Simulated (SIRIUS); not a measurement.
# BAs (Pm-3m) in SIRIUS: reference runs

How does BAs come out in PBE? The cell is run as given and disturbed.

All numbers are computed with SIRIUS 7.10.0; they aren't measurements. Logs are shortened: lines on timing, memory, paths and dates and some standing lists are left out, and cuts for length are marked. The log counts tension as positive stress, the text compression.

## (1) The crystal as given

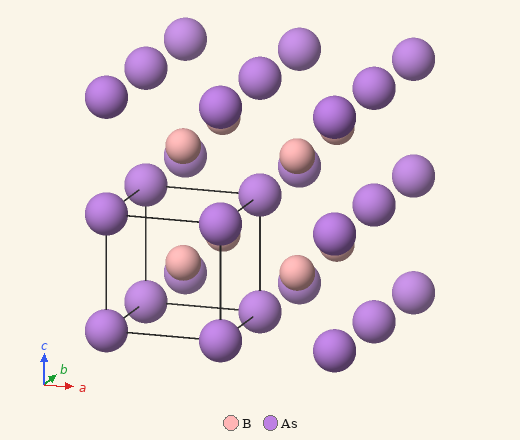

The structure, seen slightly off an axis (boron pink, arsenic purple).

The cell was built by a generator and needn't be a form met in nature.

## (2) Single point, PBE

File sirius.json:

```json
{
  "control": {
    "processing_unit": "cpu",
    "verbosity": 2,
    "num_bands_to_print": 16,
    "print_forces": true,
    "print_stress": true
  },
  "parameters": {
    "electronic_structure_method": "pseudopotential",
    "xc_functionals": ["XC_GGA_X_PBE", "XC_GGA_C_PBE"],
    "gk_cutoff": 9.2,
    "pw_cutoff": 18.4,
    "ngridk": [9, 9, 9],
    "shiftk": [0, 0, 0],
    "smearing": "fermi_dirac",
    "smearing_width": 0.0018374661,
    "num_bands": 16,
    "num_mag_dims": 0,
    "num_dft_iter": 100,
    "energy_tol": 1e-08,
    "density_tol": 1e-06
  },
  "iterative_solver": {
    "type": "davidson",
    "min_tolerance": 1e-09,
    "tolerance_scale": [0.1, 0.25]
  },
  "mixer": {
    "type": "anderson",
    "beta": 0.7,
    "max_history": 8
  },
  "settings": {
    "tol_ne": 1e-10,
    "pseudo_grid_cutoff": 6.5
  },
  "unit_cell": {
    "lattice_vectors": [
      [5.587939671389, 0.0, 0.0],
      [0.0, 5.587939671389, 0.0],
      [0.0, 0.0, 5.587939671389]
    ],
    "atom_coordinate_units": "lattice",
    "atom_types": ["B", "As"],
    "atom_files": {
      "B": "B.json",
      "As": "As.json"
    },
    "atoms": {
      "B": [
        [0.5, 0.5, 0.5]
      ],
      "As": [
        [0.0, 0.0, 0.0]
      ]
    }
  }
}
```

Potentials or basis: PseudoDojo 0.4.1 PBE standard (scalar relativistic).

Run with:

```bash
upf_to_json B.upf
upf_to_json As.upf
OMP_NUM_THREADS=1 sirius.scf --input=sirius.json --output=out.json --task=0
```

The log of the run:

```text
[info] SIRIUS version : 7.10.0
[info] number of MPI ranks           : 1
[info] MPI grid                      : 1 1
[info] maximum number of OMP threads : 1
[fft] FFT context for density and potential
[fft] =====================================
[fft]   comm size                             : 1
[fft]   plane wave cutoff                     : 18.4
[fft]   grid size                             : 36 36 36   total : 46656
[fft]   grid limits                           : -17 18   -17 18   -17 18
[fft]   number of G-vectors within the cutoff : 9163
[fft]   local number of G-vectors             : 9163
[fft]   number of G-shells                    : 522
[fft] FFT context for coarse grid
[fft] =====================================
[fft]   comm size                             : 1
[fft]   plane wave cutoff                     : 18.4
[fft]   grid size                             : 36 36 36   total : 46656
[fft]   grid limits                           : -17 18   -17 18   -17 18
[fft]   number of G-vectors within the cutoff : 9163
[fft]   local number of G-vectors             : 9163
[fft]   number of G-shells                    : 522
[unit cell] lattice vectors
[unit cell]   a1 :       5.5879396714      0.0000000000      0.0000000000
[unit cell]   a2 :       0.0000000000      5.5879396714      0.0000000000
[unit cell]   a3 :       0.0000000000      0.0000000000      5.5879396714
[unit cell] reciprocal lattice vectors
[unit cell]   b1 :       1.1244189588      0.0000000000      0.0000000000
[unit cell]   b2 :       0.0000000000      1.1244189588      0.0000000000
[unit cell]   b3 :       0.0000000000      0.0000000000      1.1244189588
[unit cell] unit cell volume :       174.48380612 [a.u.^3]
[unit cell] 1/sqrt(omega)    :         0.07570463
[unit cell] MT volume        :         0.00000000 ( 0.00%)
[unit cell] IT volume        :       174.48380612 (100.00%)
[unit cell] number of atom types : 2
[unit cell] type id : 0 symbol :  B mt_radius :  15.330000 num_atoms : 1
[unit cell] type id : 1 symbol : As mt_radius :  13.570000 num_atoms : 1
[unit cell] total number of atoms : 2
[unit cell] number of symmetry classes : 2
[unit cell] number of PAW atoms : 0
[unit cell] atom id  type id  class id             position                      vector_field
[unit cell] ------------------------------------------------------------------------------------------
[unit cell]      0        0        0      0.50000   0.50000   0.50000      0.00000   0.00000   0.00000
[unit cell]      1        1        1      0.00000   0.00000   0.00000      0.00000   0.00000   0.00000
[unit cell] atom id         position (Cartesian, a.u.)
[unit cell] ---------------------------------------------
[unit cell]      0       2.793970    2.793970    2.793970
[unit cell]      1       0.000000    0.000000    0.000000
[unit cell] class id : 0 atom id : 0
[unit cell] class id : 1 atom id : 1
[unit cell] minimum bond length:     4.839298
[unit cell] total number of pseudo wave-functions: 13
[sym] space group number   : 221
[sym] international symbol : Pm-3m
[sym] Hall symbol          : -P 4 2 3
[sym] space group transformation matrix :
[sym]   1.0000  0.0000  0.0000
[sym]   0.0000  1.0000  0.0000
[sym]   0.0000  0.0000  1.0000
[sym] space group origin shift :
[sym]   0.0000  0.0000  0.0000
[sym] number of space group operations  : 48
[sym] number of magnetic group operations : 48
[sym] metric tensor error: 0.0000e+00
[sym] rotation matrix error: 0.0000e+00
[sym] symmetry operations
[... list of symmetry operations ...]
[atom type] label          : B
[atom type] --------------------------------------------------------------------------------
[atom type] symbol         : B
[atom type] name           :
[... 263 lines left out ...]
[find] Hartree energy of density residual : 1.440266337172e-12
[find] bands are converged : true
[find] iterative solver converged : false
[find] +------------------------------+
[find] | SCF iteration  10 out of 100|
[find] +------------------------------+
[diagonalize] iterative solver tolerance (occupied, empty): 1.65859e-09 1.65859e-09
[diagonalize] average number of iterations: 2.28571
[diagonalize] Lowest band energies
[diagonalize] ik:    0   -0.878341   -0.878341   -0.876554   -0.876554   -0.876554   -0.113556    0.427297    0.427297    0.427297    0.440906    0.667507    0.667507    0.790441    0.790441    0.790441    1.163025
[diagonalize] ik:    1   -0.878334   -0.878176   -0.876602   -0.876602   -0.876550   -0.106547    0.350782    0.434518    0.434518    0.481198    0.674810    0.716026    0.772562    0.772562    0.778700    1.139165
[diagonalize] ik:    2   -0.878316   -0.877759   -0.876726   -0.876726   -0.876539   -0.085831    0.256837    0.455992    0.455992    0.508023    0.696588    0.722187    0.724794    0.724794    0.849965    1.044388
[diagonalize] ik:    3   -0.878296   -0.877286   -0.876866   -0.876866   -0.876527   -0.053005    0.170788    0.491106    0.491106    0.536207    0.661882    0.661882    0.674009    0.732088    0.948131    0.987835
[diagonalize] ik:    4   -0.878283   -0.876976   -0.876957   -0.876957   -0.876519   -0.016528    0.106827    0.538471    0.538471    0.568144    0.597705    0.597705    0.628638    0.775924    0.873900    1.112031
[diagonalize] ...
[diagonalize] ik:   30   -0.877430   -0.877115   -0.877114   -0.877003   -0.876209    0.106970    0.233356    0.247629    0.316386    0.474708    0.519834    0.576488    0.606777    1.026602    1.061537    1.062806
[diagonalize] ik:   31   -0.877198   -0.877188   -0.877188   -0.876682   -0.876682    0.068145    0.264129    0.314191    0.314191    0.441146    0.513955    0.513955    0.649164    1.031654    1.091021    1.091021
[diagonalize] ik:   32   -0.877300   -0.877293   -0.877178   -0.876675   -0.876365    0.103694    0.229056    0.323534    0.363496    0.396179    0.438871    0.541898    0.592243    1.062074    1.095972    1.112854
[diagonalize] ik:   33   -0.877407   -0.877284   -0.877282   -0.876514   -0.876200    0.137258    0.266141    0.285011    0.346146    0.390660    0.451627    0.488112    0.528152    1.101329    1.126194    1.129563
[diagonalize] ik:   34   -0.877394   -0.877392   -0.877392   -0.876194   -0.876194    0.167634    0.304697    0.334082    0.334082    0.368241    0.412522    0.412522    0.459428    1.147519    1.159461    1.159461
[find] Charges and magnetic moments
[find] --------------------------------------------------------------------------------
[find] total charge          : 18.000000
[find] Energy
[find] --------------------------------------------------------------------------------
[find] valence_eval_sum               :      -6.86590684
[find] <rho|V^{XC}>                   :     -17.37362162
[find] <rho|E^{XC}>                   :     -24.88911620
[find] <mag|B^{XC}>                   :       0.00000000
[find] <rho|V^{H}>                    :      57.29762292
[find] one-electron contribution      :     -46.78990814 (Ha),     -93.57981628 (Ry)
[find] hartree contribution           :      28.64881146
[find] xc contribution                :     -24.88911620
[find] ewald contribution             :     -65.86522858
[find] PAW contribution               :       0.00000000
[find] smearing (-TS)                 :      -0.00038284
[find] SCF correction                 :       0.00000406
[find] Total energy                   :    -108.89543740 (Ha),    -217.79087479 (Ry)
[find] Free energy (E-TS)             :    -108.89582023 (Ha),    -217.79164046 (Ry)
[find] band gap (eV)                  :       0.00000000
[find] Efermi                         :       0.45269786
[find] iteration : 10, RMS : 7.550728305704e-08, energy difference : 1.665227955527e-10
[find] Hartree energy of density residual : 9.894008862390e-14
[find] bands are converged : true
[find] iterative solver converged : true
[find] converged after 11 SCF iterations!
[find] Charges and magnetic moments
[find] --------------------------------------------------------------------------------
[find] total charge          : 18.000000
[find] Energy
[find] --------------------------------------------------------------------------------
[find] valence_eval_sum               :      -6.86590684
[find] <rho|V^{XC}>                   :     -17.37362162
[find] <rho|E^{XC}>                   :     -24.88911620
[find] <mag|B^{XC}>                   :       0.00000000
[find] <rho|V^{H}>                    :      57.29762292
[find] one-electron contribution      :     -46.78990814 (Ha),     -93.57981628 (Ry)
[find] hartree contribution           :      28.64881146
[find] xc contribution                :     -24.88911620
[find] ewald contribution             :     -65.86522858
[find] PAW contribution               :       0.00000000
[find] smearing (-TS)                 :      -0.00038284
[find] SCF correction                 :       0.00000406
[find] Total energy                   :    -108.89543740 (Ha),    -217.79087479 (Ry)
[find] Free energy (E-TS)             :    -108.89582023 (Ha),    -217.79164046 (Ry)
[find] band gap (eV)                  :       0.00000000
[find] Efermi                         :       0.45269786
[ground_state] === stress tensor components [kbar] ===
[ground_state] === stress_kin ===
[ground_state] -87638.366565    0.000000   -0.000000
[ground_state]     0.000000-87638.366565    0.000000
[ground_state]    -0.000000    0.000000-87638.366565
[ground_state] === stress_har ===
[ground_state] -16102.297049    0.000000    0.000000
[ground_state]     0.000000-16102.297049   -0.000000
[ground_state]     0.000000   -0.000000-16102.297049
[ground_state] === stress_ewald ===
[ground_state] 37020.086410    0.000000    0.000000
[ground_state]     0.00000037020.086410   -0.000000
[ground_state]     0.000000   -0.00000037020.086410
[ground_state] === stress_vloc ===
[ground_state] -6185.041342    0.000000    0.000000
[ground_state]     0.000000-6185.041342   -0.000000
[ground_state]     0.000000   -0.000000-6185.041342
[ground_state] === stress_xc ===
[ground_state] -12179.087992    0.000000   -0.000000
[ground_state]     0.000000-12179.087992    0.000000
[ground_state]    -0.000000    0.000000-12179.087992
[ground_state] === stress_core ===
[ground_state] 22258.450338    0.000000    0.000000
[ground_state]     0.00000022258.450338    0.000000
[ground_state]     0.000000    0.00000022258.450338
[ground_state] === stress_nonloc ===
[ground_state] 62843.773758    0.000000    0.000000
[ground_state]     0.00000062843.773758    0.000000
[ground_state]     0.000000    0.00000062843.773758
[ground_state] === stress_us_nl ===
[ground_state] 62843.773758    0.000000    0.000000
[ground_state]     0.00000062843.773758    0.000000
[ground_state]     0.000000    0.00000062843.773758
[ground_state] === stress_total ===
[ground_state]    17.517557    0.000000   -0.000000
[ground_state]     0.000000   17.517557    0.000000
[ground_state]    -0.000000    0.000000   17.517557
[ground_state] ==== total Forces in Ha/bohr =====
[ground_state] atom:    0, force:       0.0000000      0.0000000      0.0000000
[ground_state] atom:    1, force:       0.0000000      0.0000000      0.0000000
[ground_state] ==== ultrasoft contribution from Qij =====
[ground_state] atom:    0, force:       0.0000000      0.0000000      0.0000000
[ground_state] atom:    1, force:       0.0000000      0.0000000      0.0000000
[ground_state] ==== non-local contribution from Beta-projector =====
[ground_state] atom:    0, force:       0.0000000      0.0000000      0.0000000
[ground_state] atom:    1, force:       0.0000000      0.0000000      0.0000000
[ground_state] ==== contribution from local potential =====
[ground_state] atom:    0, force:       0.0000000      0.0000000      0.0000000
[ground_state] atom:    1, force:       0.0000000      0.0000000      0.0000000
[ground_state] ==== contribution from core density =====
[ground_state] atom:    0, force:       0.0000000      0.0000000      0.0000000
[ground_state] atom:    1, force:       0.0000000      0.0000000      0.0000000
[ground_state] ==== Ewald forces from ions =====
[ground_state] atom:    0, force:       0.0000000      0.0000000      0.0000000
[ground_state] atom:    1, force:       0.0000000      0.0000000      0.0000000
[~DFT_ground_state] local op. applied: 14316
[~DFT_ground_state] evp. work count: 3617.78
[~DFT_ground_state] number of iterative solver steps: 1147
```

Run time: 24 s. Hardware: 1 thread of Arm Neoverse V1, shared host; peak memory 0.27 GiB.

Results:

| Quantity | Value |
| --- | --- |
| Free energy | -2963.2062 eV |
| Pressure | -1.8 GPa |
| Band gap on the k mesh | none (metal or under the smearing width) |

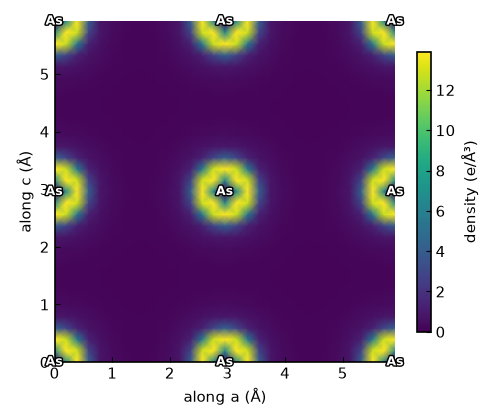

Electron density as the program wrote it (valence pseudo-density with augmentation) in the ac plane at y = 0.000 (fractional), which holds As.

## (3) Single point, PBE (atoms moved at random, drawn with an rms of 0.05 Å)

Changes to sirius.json since step 2:

```diff
@@ -39,6 +39,7 @@
     "lattice_vectors": [
-      [5.587939671389, 0.0, 0.0],
-      [0.0, 5.587939671389, 0.0],
-      [0.0, 0.0, 5.587939671389]
+      [1.0, 0.0, 0.0],
+      [0.0, 1.0, 0.0],
+      [0.0, 0.0, 1.0]
     ],
+    "lattice_vectors_scale": 5.5879396714,
     "atom_coordinate_units": "lattice",
@@ -51,6 +52,6 @@
       "B": [
-        [0.5, 0.5, 0.5]
+        [0.504888, 0.492165, 0.49861]
       ],
       "As": [
-        [0.0, 0.0, 0.0]
+        [0.011615, -0.002429, -0.000856]
       ]
```

Potentials or basis: PseudoDojo 0.4.1 PBE standard (scalar relativistic).

Run with:

```bash
upf_to_json B.upf
upf_to_json As.upf
OMP_NUM_THREADS=1 sirius.scf --input=sirius.json --output=out.json --task=0
```

The log of the run:

```text
[info] SIRIUS version : 7.10.0
[info] number of MPI ranks           : 1
[info] MPI grid                      : 1 1
[info] maximum number of OMP threads : 1
[fft] FFT context for density and potential
[fft] =====================================
[fft]   comm size                             : 1
[fft]   plane wave cutoff                     : 18.4
[fft]   grid size                             : 36 36 36   total : 46656
[fft]   grid limits                           : -17 18   -17 18   -17 18
[fft]   number of G-vectors within the cutoff : 9163
[fft]   local number of G-vectors             : 9163
[fft]   number of G-shells                    : 522
[fft] FFT context for coarse grid
[fft] =====================================
[fft]   comm size                             : 1
[fft]   plane wave cutoff                     : 18.4
[fft]   grid size                             : 36 36 36   total : 46656
[fft]   grid limits                           : -17 18   -17 18   -17 18
[fft]   number of G-vectors within the cutoff : 9163
[fft]   local number of G-vectors             : 9163
[fft]   number of G-shells                    : 522
[unit cell] lattice vectors
[unit cell]   a1 :       5.5879396714      0.0000000000      0.0000000000
[unit cell]   a2 :       0.0000000000      5.5879396714      0.0000000000
[unit cell]   a3 :       0.0000000000      0.0000000000      5.5879396714
[unit cell] reciprocal lattice vectors
[unit cell]   b1 :       1.1244189588      0.0000000000      0.0000000000
[unit cell]   b2 :       0.0000000000      1.1244189588      0.0000000000
[unit cell]   b3 :       0.0000000000      0.0000000000      1.1244189588
[unit cell] unit cell volume :       174.48380612 [a.u.^3]
[... 379 lines left out ...]
[ground_state] === stress_ewald ===
[ground_state] 37022.966436   -2.899285   -0.286570
[ground_state]    -2.89928537020.137942   -0.230377
[ground_state]    -0.286570   -0.23037737015.028547
[ground_state] === stress_vloc ===
[ground_state] -6188.779215    4.077435    0.403039
[ground_state]     4.077435-6184.729001    0.324180
[ground_state]     0.403039    0.324180-6177.430984
[ground_state] === stress_xc ===
[ground_state] -12179.040241   -0.008885   -0.000879
[ground_state]    -0.008885-12179.044937   -0.000709
[ground_state]    -0.000879   -0.000709-12179.051996
[ground_state] === stress_core ===
[ground_state] 22258.450695    0.005425    0.000534
[ground_state]     0.00542522258.454569    0.000431
[ground_state]     0.000534    0.00043122258.458361
[ground_state] === stress_nonloc ===
[ground_state] 62843.814642   -0.118517   -0.011611
[ground_state]    -0.11851762843.798426   -0.009352
[ground_state]    -0.011611   -0.00935262843.781551
[ground_state] === stress_us_nl ===
[ground_state] 62843.814642   -0.118517   -0.011611
[ground_state]    -0.11851762843.798426   -0.009352
[ground_state]    -0.011611   -0.00935262843.781551
[ground_state] === stress_total ===
[ground_state]    17.551784   -0.065898   -0.006294
[ground_state]    -0.065898   17.392406   -0.004959
[ground_state]    -0.006294   -0.004959   17.116693
[ground_state] ==== total Forces in Ha/bohr =====
[ground_state] atom:    0, force:      -0.0003692     -0.0002965     -0.0000293
[ground_state] atom:    1, force:       0.0003711      0.0003001      0.0000295
[ground_state] ==== ultrasoft contribution from Qij =====
[ground_state] atom:    0, force:       0.0000000      0.0000000      0.0000000
[ground_state] atom:    1, force:       0.0000000      0.0000000      0.0000000
[ground_state] ==== non-local contribution from Beta-projector =====
[ground_state] atom:    0, force:      -0.0017012     -0.0013677     -0.0001352
[ground_state] atom:    1, force:       0.0065413      0.0052611      0.0005202
[ground_state] ==== contribution from local potential =====
[ground_state] atom:    0, force:      -0.0392883     -0.0315802     -0.0031207
[ground_state] atom:    1, force:       0.0345689      0.0277855      0.0027453
[ground_state] ==== contribution from core density =====
[ground_state] atom:    0, force:       0.0000119      0.0000096      0.0000009
[ground_state] atom:    1, force:      -0.0001304     -0.0001045     -0.0000103
[ground_state] ==== Ewald forces from ions =====
[ground_state] atom:    0, force:       0.0406085      0.0326418      0.0032257
[ground_state] atom:    1, force:      -0.0406085     -0.0326418     -0.0032257
[~DFT_ground_state] local op. applied: 151522
[~DFT_ground_state] evp. work count: 38326.3
[~DFT_ground_state] number of iterative solver steps: 13184
```

Wall time 3.8 min (1 thread of Arm Neoverse V1, shared host); peak memory 1.3 GiB.

What came out:

```
Free energy            : -2963.2065 eV
Pressure               : -1.7 GPa
Largest force          : 0.025 eV/Å
Band gap on the k mesh : none (metal or under the smearing width)
```

Forces in eV/Å, atoms in the order of the input:
```
B   -0.019 -0.015 -0.002
As   0.019  0.015  0.002
```

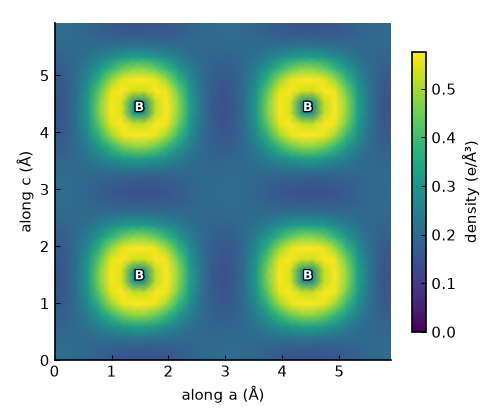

Electron density as the program wrote it (valence pseudo-density with augmentation) in the ac plane at y = 0.492 (fractional), which holds B.
